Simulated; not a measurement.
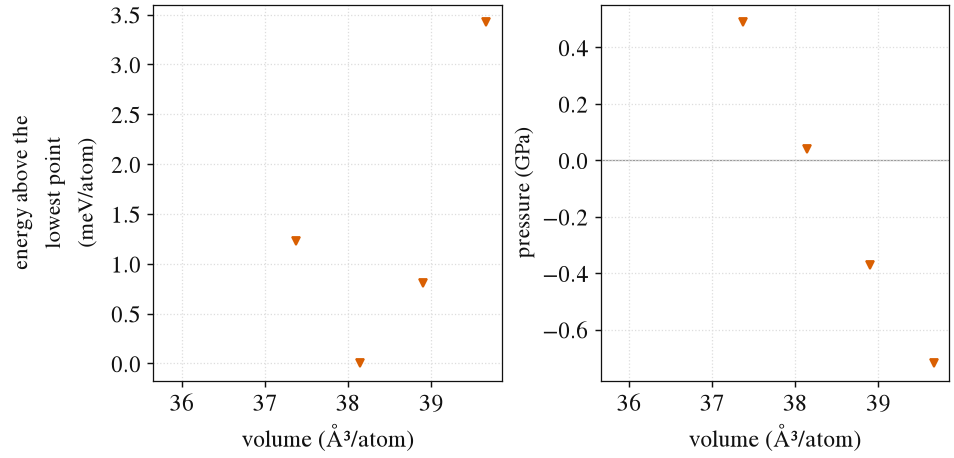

The picture above shows the energy above the lowest point and pressure against volume for In, space group Fd-3m (No. 227) (one of a set of cubic test structures, which need not be the stable phase).

Computed with a development build: equation of state of a cubic crystal from periodic Kohn-Sham density functional theory without spin, third-order Birch-Murnaghan fit to the free energies; pressure corrected for the finite basis. Level: PBE.

| setting | value |
| --- | --- |
| structure type | diamond |
| atoms in cell | 2 |
| space group number | 227 |
| lattice centring | face-centred primitive |
| k mesh | 28×28×28 |
| occupation method | Fermi–Dirac |
| occupation width | 0.06123 eV |
| wave cutoff | 420 eV |
| datasets | soft-1 PAW |
| density tolerance | 1e−07 eV |
| bands | 17 |
| density cutoff ratio | 4 |
| search for lower states | default |

The points at volume 35.85 Å³/atom and 36.61 Å³/atom are left out of the plot. What values does the calculation give there?

```json
{"volume (Å³/atom)": "35.85", "energy above the lowest point (meV/atom)": "11.0", "pressure (GPa)": "1.607"}
{"volume (Å³/atom)": "36.61", "energy above the lowest point (meV/atom)": "4.8", "pressure (GPa)": "1.012"}
```

Note: cubic model structure, not the ambient form.
